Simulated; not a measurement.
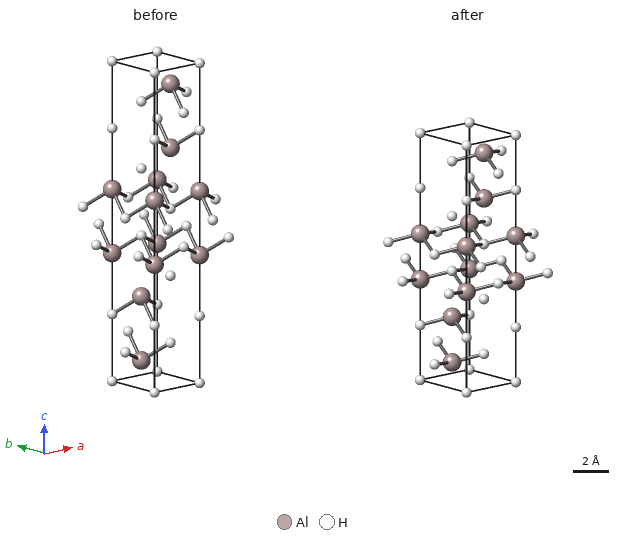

The structure of a crystal of Al₂H₃ (built on the tetradymite_166 type) (coarse preliminary run) before (left) and after (right) a relaxation, at one scale.

A ball-and-stick model of the conventional cell (3 times the calculation's cell), seen from a free direction. Lengths and directions refer to the drawn axes.

Case: tetradymite type (R-3m, No. 166).

All numbers below come from DFT PBE, scalar-relativistic, plane waves, PAW. (plane-wave cutoff 420 eV; k-point mesh 6 × 6 × 6; occupations gaussian; smearing width 0.1 eV; no spin polarisation; cell and atoms relaxed; force threshold 0.04 eV/Å; at most 70 steps)

### Describe what moved and what it gained.

After 10 accepted moves (12 points after the start) the energy has fallen by 109 meV per atom. Largest force component: 0.41 eV/Å at the start, 0.034 eV/Å at the end. Pressure: −6.17 GPa at the start and 0.03 GPa at the end. The line search rejected the trial step at point 9 of the run, counted from 0. The SCF was repeated once at an unchanged geometry on a basis and grid sized afresh for the cell, which shifted the energy by 1.5 meV per atom at most. The largest moves relative to the cell, 0.20 Å, are those of H atoms. By element the largest moves are H 0.20 Å, Al 0.12 Å. The volume changes by −7.6 %, with a = b 2.900 → 3.173 Å (+9.4 %), c 20.166 → 15.567 Å (−22.8 %). Among the contacts that change: Al–H 2.033 → 1.918 Å. The space group stays R-3m (No. 166).

Run time: the PBE cell relaxation behind this (5 atoms in its input) needed 16 s of wall time on one thread of Arm Neoverse V1, with a peak memory of 0.29 GiB. Launch command: `dft run input.yaml --threads 1 --pin off --max-ram 2560MiB --backend cpu --events-out ev --progress --plain --runs-dir out`. The host was shared with other jobs. The program was a development build.
